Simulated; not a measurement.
## Run report: PtS2, band-structure calculation (part 2 of 2)

Continued. System: PtS2 (R-3m, 3 atoms in the cell). Method: DFT, HSE06, plane waves, PAW, no spin polarisation; cutoff 420 eV, 6×6×6 k-mesh, fixed occupations. The structure was built on a prototype by a generator. The geometry comes from this level: r2scan-rvv10 (a point of a series of strains). It belongs to a series of runs on one base structure; here: epitaxial_xy strain -2.7%.

Geometry of the input (Å; fractional positions):
```
1.7175  0.9916  5.6576
-1.7175  0.9916  5.6576
0.0000  -1.9832  5.6576
Pt 0.0000  0.0000  0.0000
S  0.2570  0.2570  0.2570
S  0.7430  0.7430  0.7430
```

## Output, continued
```
--- Forces (eV/Å), atoms counted from 1 ---
  atom   1  Pt     0.00000000     0.00000000     0.00000000
  atom   2  S     -0.00000000    -0.00000000     0.40114284
  atom   3  S     -0.00000000     0.00000000    -0.40114284
  max |Σ_I F_I| component: 1.11e-16 eV/Å
--- Stress (GPa, compression-positive) ---
        5.176506       0.000000       0.000000
        0.000000       5.176506       0.000000
        0.000000       0.000000      -0.547418
  P = ⅓ Tr σ = 3.2685 GPa (32.685 kbar)
--- Band table (eV; the first three rows and the last of 32) ---
  k-point 0: bands = ["-94.2346", "-47.1103", "-47.1103", "-47.1073", "-7.1335", "-4.4864", "1.7760", "2.5120", "2.5120", "4.9811", "4.9811", "6.8426", "8.7381", "8.7381", "8.9289", "12.8060", "12.8060", "15.7175", "16.1571"]
  k-point 1: bands = ["-94.2345", "-47.1185", "-47.1121", "-47.1055", "-6.7184", "-4.5755", "2.1567", "2.5881", "2.7530", "4.4813", "4.7585", "6.3727", "8.2184", "8.7526", "8.9036", "11.6617", "12.4200", "16.7969", "17.4875"]
  k-point 2: bands = ["-94.2341", "-47.1350", "-47.1156", "-47.1018", "-5.7379", "-4.7002", "2.1410", "3.0211", "3.2062", "3.7016", "4.9674", "5.9011", "6.9124", "7.9630", "8.0495", "11.8175", "12.3141", "16.1725", "17.8403"]
  k-point 31: bands = ["-94.2346", "-47.1103", "-47.1103", "-47.1072", "-6.9422", "-4.9165", "2.5259", "2.5259", "2.6118", "4.9875", "4.9875", "6.7599", "7.7324", "8.6005", "8.6005", "12.9554", "12.9554", "16.0153", "17.9548"]
```

## File bands.tsv
```
# k_distance	band_0	band_1	band_2	band_3	band_4	band_5	band_6	band_7	band_8	band_9	band_10	band_11	band_12	band_13	band_14	band_15	band_16	band_17	band_18
# fermi_ev = 9.052236
# lock_threshold_ev = 1e-6
# [0, 0, 0] at k_distance = 0.000000
# [0.5, 0.5, 0.5] at k_distance = 0.555292
# [0.8106532132, 0.1893467868, 0.5] at k_distance = 1.691758
# [0.5, -0.1893467868, 0.1893467868] at k_distance = 2.088868
# [0.5, 0, 0] at k_distance = 2.781558
# [0.3446733934, -0.3446733934, 0] at k_distance = 3.439611
# [0.6553266066, 0, 0.3446733934] at k_distance = 3.816715
# [0.5, 0, 0.5] at k_distance = 4.384948
# [0.25, 0.25, -0.5] at k_distance = 6.716167
# [0.260417, 0.260417, 0.442708] at k_distance = 8.717332
# [0, 0.242188, -0.242188] at k_distance = 10.002370
# levels_relative_to = fermi_ev
# free_energy_ev = -14331.440338
# largest_residual_norms_ev = 2.490e-4 7.291e-4 7.383e-4 7.309e-4 2.714e-4 2.812e-4 1.055e-3 1.587e-3 1.133e-3 1.848e-3 1.866e-3 1.586e-3 1.606e-3 1.040e-3 1.472e-3 9.990e-4 1.694e-3 2.008e-3 1.939e-3
0.000000	-103.286852	-56.162489	-56.162489	-56.159519	-16.185727	-13.538630	-7.276189	-6.540249	-6.540249	-4.071161	-4.071161	-2.209589	-0.314122	-0.314122	-0.123374	3.753779	3.753779	6.665259	7.104850
0.555292	-103.286870	-56.162548	-56.162548	-56.159447	-15.994444	-13.968712	-6.526343	-6.526343	-6.440427	-4.064698	-4.064698	-2.292383	-1.319883	-0.451689	-0.451689	3.903118	3.903118	6.963032	8.902526
1.691758	-103.286133	-56.187141	-56.182586	-56.151456	-13.862430	-13.805850	-6.696460	-6.514425	-6.107813	-4.685902	-4.435633	-3.506872	-3.016032	-1.533915	-1.254016	2.591022	2.866607	7.631143	8.543210
2.088868	-103.286133	-56.187141	-56.182586	-56.151456	-13.862430	-13.805850	-6.696460	-6.514425	-6.107813	-4.685902	-4.435633	-3.506872	-3.016032	-1.533915	-1.254016	2.591022	2.866607	7.631143	8.543210
2.781558	-103.286212	-56.195521	-56.169614	-56.152163	-14.309895	-13.617907	-7.701959	-6.062560	-5.695939	-4.644794	-3.205941	-3.114913	-2.456948	-2.433993	-2.197300	3.306294	3.375458	7.226330	7.500643
3.439611	-103.286130	-56.186207	-56.183778	-56.151404	-13.837205	-13.815918	-6.661483	-6.379127	-6.294955	-4.594893	-4.451833	-3.555306	-3.080470	-1.406844	-1.380750	2.517753	2.880549	7.573545	9.283104
3.816715	-103.286130	-56.186207	-56.183778	-56.151404	-13.837205	-13.815918	-6.661483	-6.379127	-6.294955	-4.594893	-4.451833	-3.555306	-3.080470	-1.406844	-1.380750	2.517753	2.880549	7.573545	9.283104
4.384948	-103.286217	-56.195503	-56.169615	-56.152273	-14.218184	-13.706468	-7.897718	-6.012533	-5.232878	-5.085330	-3.205482	-3.111299	-2.572377	-2.392516	-1.932335	3.843567	4.147226	5.462359	6.944372
6.716167	-103.286541	-56.179044	-56.166059	-56.155928	-15.192402	-13.878497	-6.885323	-6.090847	-5.682894	-5.341199	-4.346316	-3.087183	-1.318049	-0.663776	-0.181583	2.004986	3.437332	7.620513	9.075968
8.717332	-103.286679	-56.172240	-56.164604	-56.157408	-15.572586	-13.862916	-6.835994	-6.244133	-6.084987	-4.719272	-4.325770	-2.767274	-1.266518	-0.438687	-0.017676	2.292632	3.526373	8.127062	8.735582
10.002370	-103.286226	-56.188757	-56.175269	-56.152417	-14.223875	-13.832996	-6.804408	-6.359303	-5.330585	-5.257588	-4.532330	-2.929933	-2.858617	-2.173602	-0.689974	1.785582	3.813803	8.033922	9.526968
```

## File rho_z.tsv
```
# z_ang	rho[e/angstrom^3]
# format = dft-planar-average/11
# lattice	1.717508722	0.991604123	5.657555529
# lattice	-1.717508722	0.991604123	5.657555529
# lattice	0.000000000	-1.983208246	5.657555529
# sites	3
# site	78	0.000000000	0.000000000	0.000000000
# site	16	0.000000000	0.000000000	4.361845127
# site	16	0.000000000	0.000000000	12.610821459
0.000000	9.822077e-1
0.249795	9.592950e-1
0.499590	8.898923e-1
0.749386	7.780761e-1
0.999181	6.416082e-1
1.248976	5.081827e-1
1.498771	4.018590e-1
1.748567	3.329526e-1
1.998362	2.956666e-1
2.248157	2.763683e-1
2.497952	2.652486e-1
2.747747	2.586704e-1
2.997543	2.563331e-1
3.247338	2.586704e-1
3.497133	2.652486e-1
3.746928	2.763683e-1
3.996724	2.956666e-1
4.246519	3.329526e-1
4.496314	4.018590e-1
4.746109	5.081827e-1
4.995905	6.416082e-1
5.245700	7.780761e-1
5.495495	8.898923e-1
5.745290	9.592950e-1
```

## File v_z.tsv
```
# z_ang	v_es[eV]	v_tot[eV]
# format = dft-planar-average/11
# xc	hse06
# density_cutoff_ev	1680
# datasets	Pt=:simpson_from_first_knot:soft:fock:shift=0	S=:simpson_from_first_knot:soft:fock:shift=0
# lattice	1.717508722	0.991604123	5.657555529
# lattice	-1.717508722	0.991604123	5.657555529
# lattice	0.000000000	-1.983208246	5.657555529
# sites	3
# site	78	0.000000000	0.000000000	0.000000000
# site	16	0.000000000	0.000000000	4.361845127
# site	16	0.000000000	0.000000000	12.610821459
0.000000	1.044416e0	-8.903026e0
0.249795	1.056972e0	-8.836868e0
0.499590	1.224077e0	-8.523678e0
0.749386	1.773033e0	-7.765424e0
0.999181	2.754023e0	-6.526461e0
1.248976	4.026912e0	-4.946627e0
1.498771	5.370148e0	-3.261998e0
1.748567	6.560140e0	-1.725771e0
1.998362	7.471149e0	-4.949022e-1
2.248157	8.178270e0	4.643798e-1
2.497952	8.840913e0	1.284667e0
2.747747	9.403889e0	1.927474e0
2.997543	9.632765e0	2.181460e0
3.247338	9.403889e0	1.927474e0
3.497133	8.840913e0	1.284667e0
3.746928	8.178270e0	4.643798e-1
3.996724	7.471149e0	-4.949022e-1
4.246519	6.560140e0	-1.725771e0
4.496314	5.370148e0	-3.261998e0
4.746109	4.026912e0	-4.946627e0
4.995905	2.754023e0	-6.526461e0
5.245700	1.773033e0	-7.765424e0
5.495495	1.224077e0	-8.523678e0
5.745290	1.056972e0	-8.836868e0
```

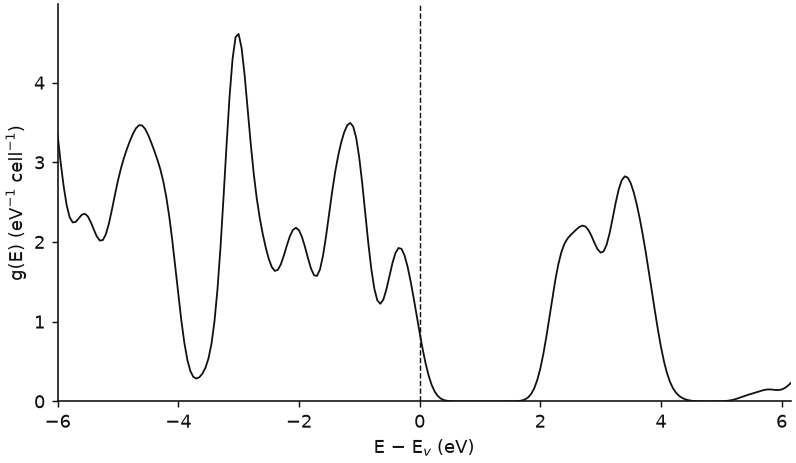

Figure 1. Density of states (the curve is built from the levels of the k mesh with Gaussians 0.4 eV wide, which also blur the band edges), with energies from the valence-band top. There is a gap of 2.15 eV on the k-point mesh. Small ripples come from the finite k-point mesh.

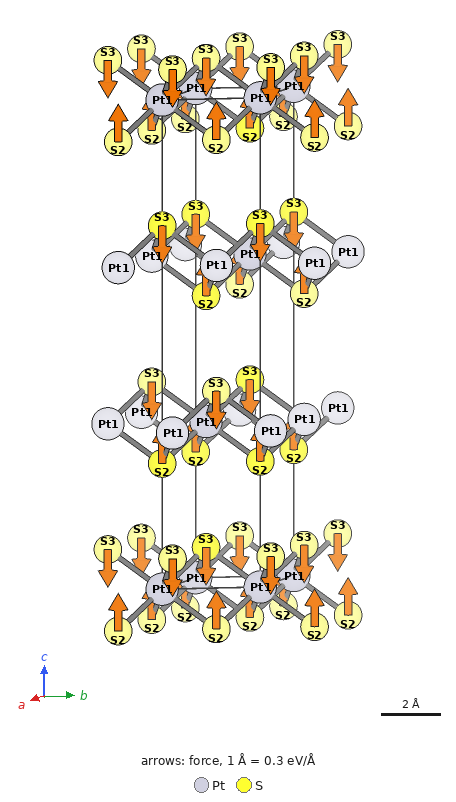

Figure 2. Forces on the atoms as orange arrows (ball-and-stick view of the cell 3 times as large as that of the calculation, set on its symmetry axes, seen slightly off an axis; neighbours outside the cell are drawn fainter; atoms are numbered from 1 in the order of the input). The largest act on S2, S3 (0.40 eV/Å). The geometry is not a stationary point of this energy.

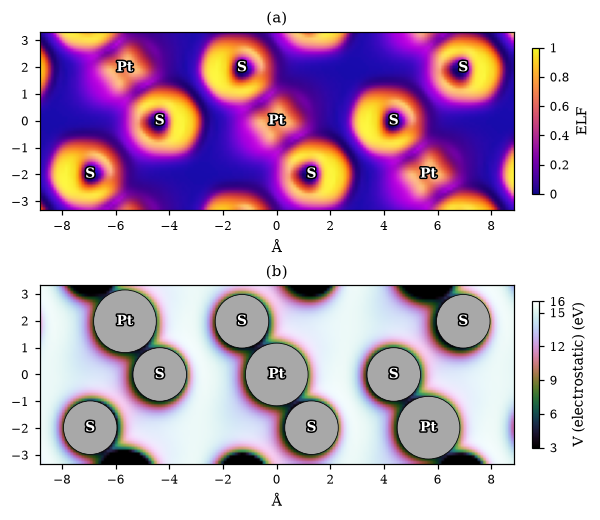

Figure 3. (a) electron localisation function; (b) electrostatic potential (local pseudopotential plus Hartree) felt by an electron on the (110) plane of the conventional cell. Grey discs, where drawn, cover atomic cores. The section cuts through Pt and S sites. Pt–S (2.37 Å): the ELF is about 0.50 at the midpoint. The strong features right at Pt lie inside the PAW spheres (semicore, d or f shells) and say nothing about bonding. Outside the cores the potential energy rises away from the atoms and is highest about 1.8 Å from the nearest atoms; outside the discs it spans about 12 eV, and its zero is arbitrary. In a PAW calculation such maps are meaningful between the atoms, not at the nuclei.

Timing: the HSE06 single point behind this (3 atoms in its input) took 56 s (wall time) on 4 threads (processor not recorded). Command: `dft run input.yaml --threads 4 --pin off --max-ram 3686MiB --backend cpu --events-out ev --progress --plain --runs-dir out`. The program was a development build.
